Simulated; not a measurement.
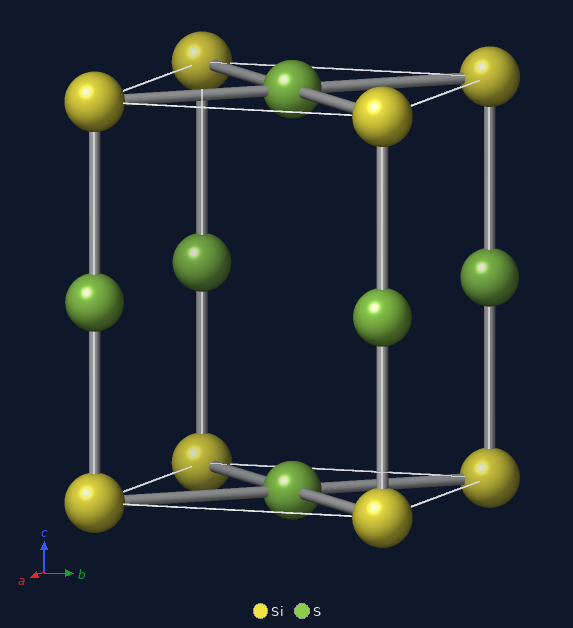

The crystal in a ball-and-stick representation, seen slightly off an axis. The conventional unit cell is drawn as a box. Cell: a = 3.42 Å, b = 3.42 Å, c = 4.51 Å, α = 90.00°, β = 90.00°, γ = 90.00°.

The structure comes from a random cell made by a generator, so it need not be a real form of the compound. Earlier steps of the study may have refined or changed the cell and positions. It was the input of a calculation with the program.

### State composition, symmetry and coordination.

Chemical formula SiS2. It is primitive tetragonal, space group P4/mmm (No. 123). The cell holds 3 atoms (1 Si, 2 S), Z = 1. Around each Si lie six S in a distorted octahedral arrangement at about 2.3 to 2.4 Å. S takes two kinds of site: 1b with two Si in a linear arrangement at about 2.3 Å; 1c with four Si in a square planar arrangement at about 2.4 Å. The bonds build a three-dimensional framework.

Method used: unnamed code, DFT PBE, scalar-relativistic, plane waves, PAW. It ran with a kinetic-energy cutoff of 420 eV, k-point mesh 14×14×10, Gaussian smearing of 0.1 eV, no spin polarisation.

### How large a gap does the method give, if there is one?

No gap: in this calculation bands cross the Fermi level.

### State the Bader charges by element.

Si +1.78 e; S -0.93 to -0.85 e.

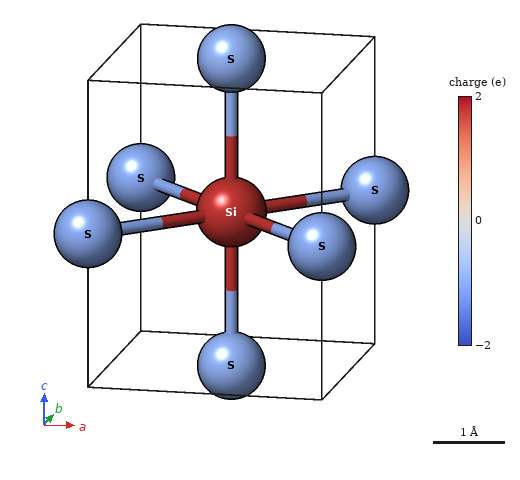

The atoms coloured by those charges. The run's cell of 3 atoms is drawn, so axes and origin can differ from the first picture.

### Do the forces and the stress vanish for this geometry?

Yes. All forces vanish to within 0.01 eV/Å. The pressure is 0.0 GPa, close to zero.
